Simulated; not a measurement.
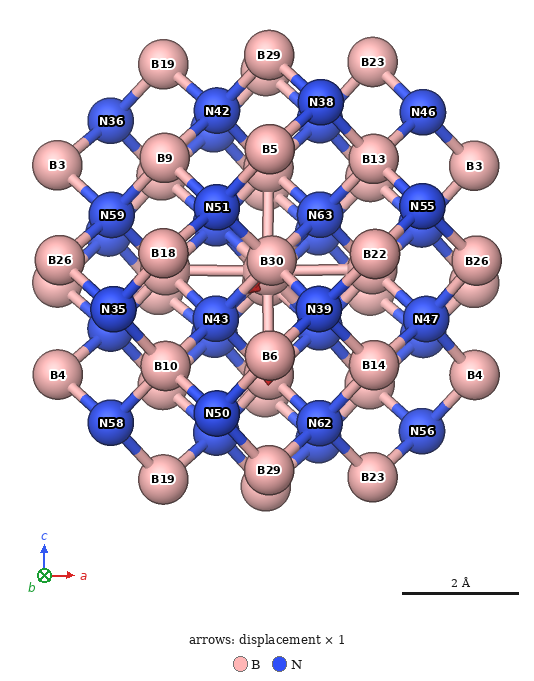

A relaxation of a defect cell of composition B33N32 (cell charge +2). The starting structure is drawn; red arrows show the displacements, at their true length.

Style: ball-and-stick. Shown: the atoms within 4.2 Å of the atom that moves most (axes of the cell of the calculation (origin shifted)), from a free direction.

These are results of DFT, PBEsol, PAW, plane waves, not measurements. Set-up: plane-wave cutoff 420 eV; k-point mesh 1 × 1 × 1; mesh shifted by (0.25, 0.25, 0.25); collinear spin; atoms relaxed in a fixed cell; force threshold 0.03 eV/Å; at most 80 steps.

Atoms of which element are displaced furthest, and by how much?

Boron: up to 0.64 Å, against 0.08 Å for nitrogen.

What happened in the run?

Over 12 geometry steps the energy falls by 5.279 eV per cell of the calculation. The largest force component goes from 6.6 to 0.024 eV/Å. The atom that moves furthest is a B atom (0.64 Å along [−1 1 −1]). By element the largest moves are B 0.64 Å, N 0.08 Å. The cell stays as it was. Some distances before and after: B–N 1.571 → 2.255 Å, B–B 1.788 → 2.314 Å, B–B 1.813 → 2.314 Å, B–B 1.842 → 2.321 Å. Near contacts open: B–N (1.57 → 2.25 Å). Bond angles that change, for instance: B–B–N 125.3° → 170.4°, B–B–N 126.2° → 170.5°, B–B–N 126.4° → 170.5°.

Limits of the set-up: the periodic images lie only 7.2 Å apart, so the values are limited by the cell's size; the cell is charged, on a uniform background, and energies carry no finite-size correction.

Timing: the PBEsol relaxation behind this (65 atoms in its input) took 1.7 min of wall time on 7 threads of Arm Neoverse V2. The command was `dft run in.yaml --threads 7 --pin off --max-ram 13300MiB --runs-dir r --events-out ev --progress --plain`. The host was shared, and the program was a development build.
